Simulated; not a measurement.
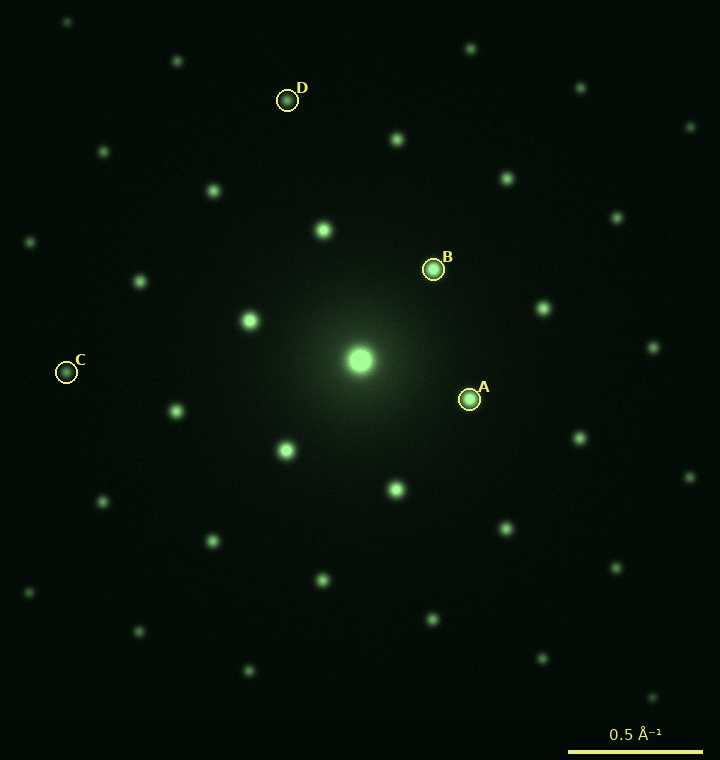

Kinematic zone-axis pattern, calculated for 80 keV electrons with B = 1 Å². The zone axis points towards the electron source and the pattern is seen from the source side.

Mn, space group Fm-3m (No. 225), a = 3.957 Å. Structure: the geometry relaxed with the program, DFT, r2SCAN, plane waves (500 eV) with PAW, scalar-relativistic; the starting structure was generated, so it need not be a known form of this composition.

Spot A is indexed -1 1 -1 and spot B -1 1 1.

Q: Index the other marked spots.

A: C = −2A − B = 3 -3 1 (d = 0.908 Å). D = −2A + 2B = 0 0 4 (d = 0.989 Å).

Q: Which zone axis is this?

A: The cross product of A and B is parallel to [110]; every spot obeys hu + kv + lw = 0.

Q: What are the spacings of A and B and the angle between them?

A: d(A) = 2.285 Å, d(B) = 2.285 Å, and the angle is 70.5°.

Run time: the r2SCAN relaxation behind this took 2.1 min (wall time) on one thread of Intel Xeon Platinum 8259CL (Skylake/Cascade Lake). The host was shared, and the program was a development build.
